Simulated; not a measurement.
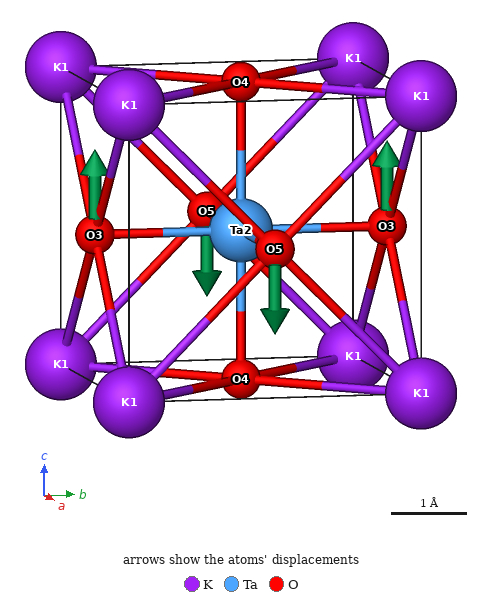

One vibrational mode of solid KTaO3 (a generated structure) at the zone centre. Displacements are drawn as green arrows; their common scale and sign are arbitrary. Style: ball-and-stick. Shown: the cell of the calculation, slightly off an axis.

The calculation used DFT PBE, scalar-relativistic, plane waves, PAW. Set-up: plane-wave cutoff 420 eV; k-point mesh 8 × 8 × 8; occupations fixed; no spin polarisation.

Frequencies are those without the non-analytic (LO–TO) term.

### Give the symmetry, activity and frequency of this mode.

This is the T₂u mode (triply degenerate; one member of the set is drawn) at 264 cm⁻¹, optical level 3 of 4, counted from below (1 lower level is imaginary, so the structure is unstable), silent by symmetry (neither infrared- nor Raman-active). The K and Ta atoms stay at rest; atoms of one kind move against one another, with no net shift of their sublattice.

The PBE phonon run behind this took 17 min (wall time) on one thread of Intel Xeon at 2.5 GHz (Skylake/Cascade Lake), with a peak memory of 1.3 GiB. The host was shared, and the program was a development build.
